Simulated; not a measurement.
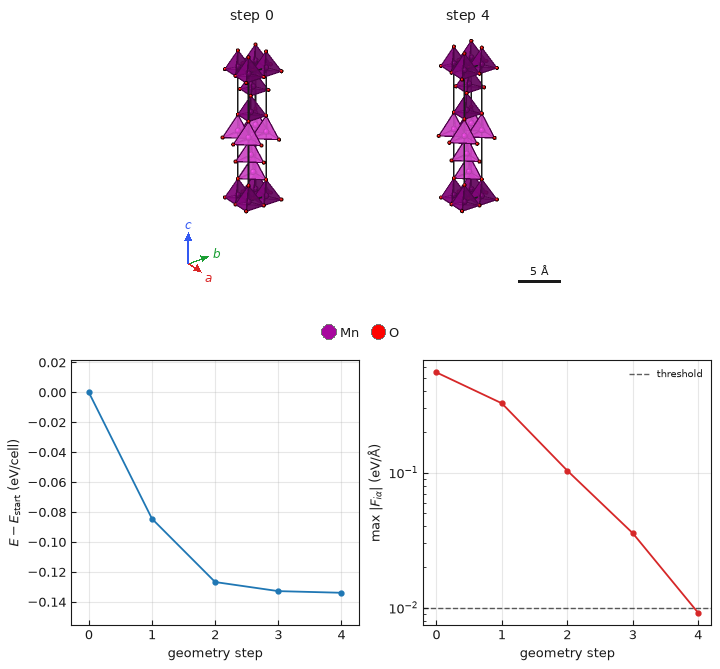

First and last geometry of a relaxation of solid MnO (a generated structure, set up in P6_3mc), with the history of the run. A polyhedral model of the cell of the calculation, seen slightly off an axis.

Case: stacking ABCACB.

Computed with DFT r2SCAN, scalar-relativistic, plane waves, PAW. Settings: plane-wave cutoff 500 eV; k-point mesh 15 × 15 × 3; occupations gaussian; smearing width 0.1 eV; collinear spin; cell and atoms relaxed; force threshold 0.01 eV/Å; at most 45 steps.

Q: What do the curves and the structures tell?

A: The run was cut off at its time limit before it had confirmed the relaxation, so the last structure need not be the relaxed one. The largest moves relative to the cell, 0.020 Å, are those of O atoms. Largest moves by element: O 0.020 Å, Mn 0.017 Å. Cell: a = b 3.426 → 3.387 Å (−1.1 %), c 15.969 → 16.376 Å (+2.5 %). Volume +0.2 %. Among the contacts that change: Mn–O 1.996 → 2.076 Å, Mn–O 2.087 → 2.062 Å. The space group stays P6_3mc (No. 186). Over 4 geometry steps the energy falls by 0.134 eV per cell of the calculation. Largest force component: 0.55 eV/Å at the start, 0.0092 eV/Å at the end. Pressure: 0.72 GPa at the start and 0.02 GPa at the end. The run took 9.3 min on 2 threads of Intel(R) Xeon(R) 6975P-C (Granite Rapids), on a shared host, peak memory 1.8 GiB.
